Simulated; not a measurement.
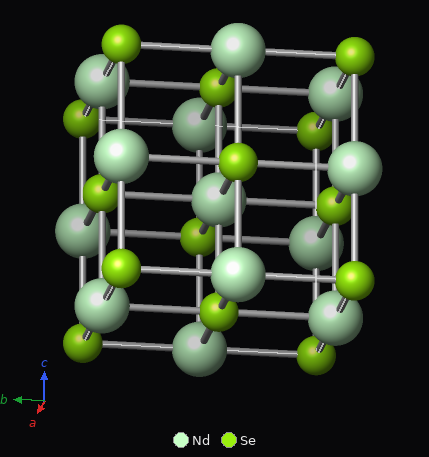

The figure gives a ball-and-stick picture of the atoms, viewed from a general direction. Atoms at the boundary of the conventional unit cell (the box) are drawn once for each face, edge or corner they touch.

The lattice constants are a = 6.35 Å, b = 6.35 Å, c = 6.35 Å, α = 90.00°, β = 90.00°, γ = 90.00°.

A stick is drawn for Nd–Se up to 4.00 Å (cut-off distances).

### Work out the formula from the picture.

NdSe. The cell holds 4 Nd, 4 Se, counting shared atoms by their share.

### Identify the Bravais lattice.

Face-centred cubic.

### Space group?

Fm-3m (No. 225), with Nd on 4b and Se on 4a.

### Give the prototype.

Rock salt (NaCl type).

Source of the structure: a structure type known for this compound. The cell was then strained or its atoms displaced on purpose. A calculation with the program used it as input.

Cost: the PBE+U single point behind this (2 atoms in its input) needed 70 s of wall time on 2 threads (processor not recorded). The program was a development build.
